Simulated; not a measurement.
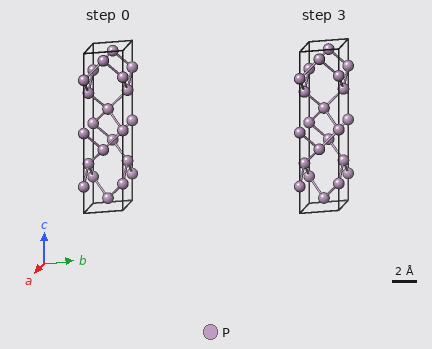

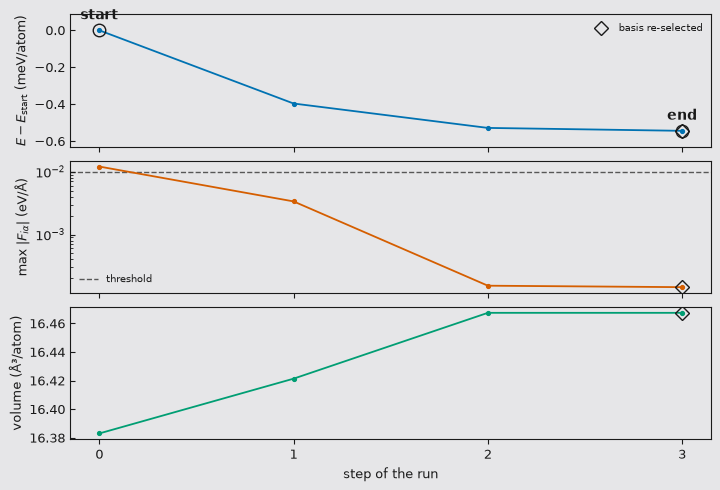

First and last geometry of a relaxation of a crystal of P (a generated structure, set up in P6_222), with the history of the run. Style: ball-and-stick. Shown: the cell of the calculation, slightly off an axis.

These are results of DFT PBE, scalar-relativistic, plane waves, PAW, not measurements. Set-up: plane-wave cutoff 420 eV; k-point mesh 12 × 12 × 4; occupations gaussian; smearing width 0.1 eV; no spin polarisation; cell and atoms relaxed; force threshold 0.01 eV/Å; at most 80 steps.

> Read the history and describe the run.

It converged. Over 2 accepted moves (3 points after the start) the energy falls by 0.5 meV per atom. The largest force component goes from 0.012 to 0.00015 eV/Å. Pressure: 0.66 GPa at the start and 0.00 GPa at the end. At 1 point the geometry stayed and the basis and grid were re-selected for the new cell (energy shift of less than 0.05 meV per atom at most each time). The atoms keep their places relative to the cell (all moves are under 0.005 Å). The drawn cell changes as follows: a = b 3.478 → 3.469 Å (−0.3 %), c 14.073 → 14.222 Å (+1.1 %); the volume changes by +0.5 %. Some distances before and after: P–P 2.348 → 2.356 Å, P–P 2.320 → 2.327 Å. The space group stays P6_222 (No. 180).

Timing: the PBE cell relaxation behind this (9 atoms in its input) took 80 s of wall time on one thread of Arm Neoverse V2, with a peak memory of 0.47 GiB. Launch command: `dft run input.yaml --threads 1 --pin off --max-ram 2560MiB --backend cpu --events-out ev --progress --plain --runs-dir out`. The host was shared, and the program was a development build.
